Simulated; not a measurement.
Gd$_{2}$SO$_{2}$ (5 atoms in the cell), run with an electronic-structure code.

```
crystal:
  lattice:
    - [3.8297249163, 0.0, 0.0]
    - [-1.9148624582, 3.316639067, 0.0]
    - [0.0, 0.0, 6.6145405525]
  atoms:
    - { symbol: Gd, position: [0.3333333333, 0.6666666667, 0.280701594], spin: 7.55 }
    - { symbol: Gd, position: [0.6666666667, 0.3333333333, 0.719298406], spin: 7.55 }
    - { symbol: O, position: [0.3333333333, 0.6666666667, 0.6296223187] }
    - { symbol: O, position: [0.6666666667, 0.3333333333, 0.3703776813] }
    - { symbol: S, position: [0.0, 0.0, 0.0] }
basis:
  ecutwfc: 420
kpoints:
  mp_grid: { grid: [6, 6, 4] }
hamiltonian:
  xc: pbesol
  hubbard: { sites: [{ species: Gd, l: f, u_eff: 6.0 }] }
scf:
  occupations: { method: fermi_dirac, width: 1.0 }
  lower_state_search: "off"
  max_iter: 50
output:
  forces: true
  eigenvalues: true
  stress: true
magnetization:
  spin_polarized: true
```

Run as:
```bash
dft run input.yaml --threads 8 --pin off --max-ram 14336MiB --backend cpu --events-out ev --progress --plain --runs-dir out
```

Q: Will this run converge, and how?

A: The run converged; it took 18 iterations in all. There are 2 passes, of 14 and 4 iterations. In pass 1 (steps counted along the axis), the residual comes down, with one marked jump up, by a factor of about 8, at step 8. The program keeps the magnetisation out of the quasi-Newton mixer until iteration 6 and then restarts the mixer with it. The net moment goes from 13.5 to 13.8 μB per cell. The input holds a fault (a smearing of electronvolts). The SCF closed all the same, which doesn't make the results meaningful for the real system.

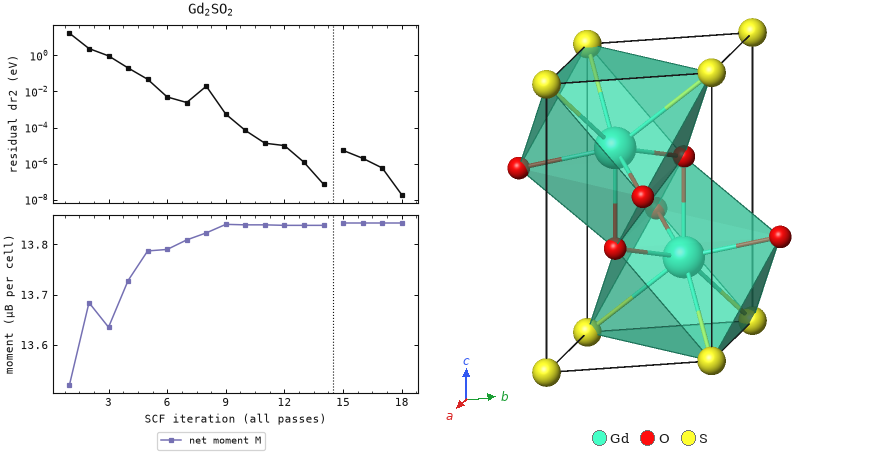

Beside the plot: the structure in its conventional cell.

SCF iterations of a calculation: density residual dr2, magnetic moments. The dotted line parts a first SCF on fewer bands from the closing SCF on all bands, which starts from the first one's density. dr2 is the charge part; the magnetisation has a residual of its own.

The run behind this (5 atoms in its input) took 6.1 s on 8 threads of Arm Neoverse V1, with a peak memory of 0.66 GiB. The host was shared, so the time is rough. The program was a development build.
